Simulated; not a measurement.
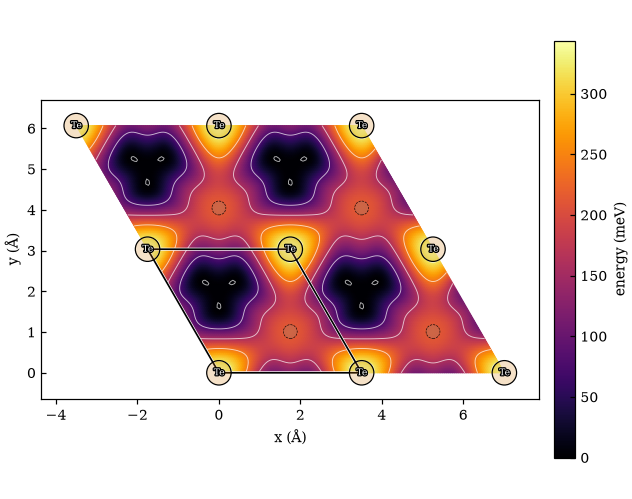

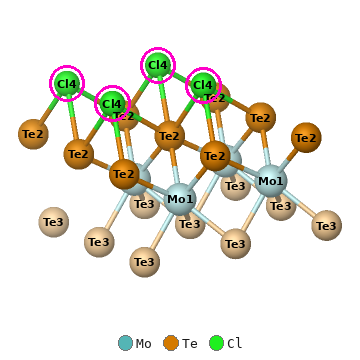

Energy landscape of Cl on a two-dimensional sheet of Te₂Mo of the 1H type (3 atoms of substrate and one adsorbate in a 1 × 1 cell). Cl is moved over the surface cell; relaxed at each place: the height of the adsorbate's atoms; substrate rigid; the origin of the map has the adsorbate above Te2. Places are given modulo a cell vector. The map is drawn in real space over the plane of the surface. The grid has 6 × 6 points; 10 points were computed and 26 follow by symmetry. All energies are given in meV relative to the lowest grid point. With one adsorbate in each 1 × 1 cell, its nearest image is 3.5 Å away, so neighbouring adsorbates interact. Method: DFT PBE+D3(BJ), scalar-relativistic, plane waves, PAW. Settings: cutoff 420 eV, k-mesh 9×9×1, gaussian smearing 0.05 eV, spin-polarised.

The picture shows a smooth colour map with a few white contour lines, labelled circles for the atoms of the top layer and small ones for the second layer, the outline of one cell of the 2 × 2 shown. Between grid points the surface is interpolated. The second picture is the structure at the lowest point; rings mark the moved atoms.

What does the map say about the system?

The lowest grid point is at a threefold hollow, (2/6, 4/6) of the cell vectors. It is the only kind of minimum in the scanned range. The highest grid point, the top site over a surface Te atom, (0/6, 0/6) of the cell vectors, lies 344 meV above the lowest. On the interpolated surface the easiest way out of the lowest well to its copy in the next cell or period passes a barrier of about 188 meV. At the lowest point the adsorbate has 3 Te at 2.93 Å as nearest neighbours, at the highest 1 Te at 2.47 Å. Its relaxed height above the top atom is 2.12 Å at the lowest and 2.47 Å at the highest point.

Grid values (meV):

```csv
"second ↓, first →",0/6,1/6,2/6,3/6,4/6,5/6
5/6,260,101,22,22,101,260
4/6,123,22,0,22,123,208
3/6,124,22,22,124,183,183
2/6,123,101,123,183,214,183
1/6,260,260,208,183,183,208
0/6,344,260,123,124,123,260
```

Each point was launched as `dft run input.yaml --threads 2 --pin off --max-ram 6144MiB --backend cpu --events-out ev --progress --plain --runs-dir out`. Time for the 10 points that were run: 7.5 min on 2 threads of Intel(R) Xeon(R) 6975P-C (Granite Rapids), with other jobs on the host.

PAW datasets: the set soft_1.
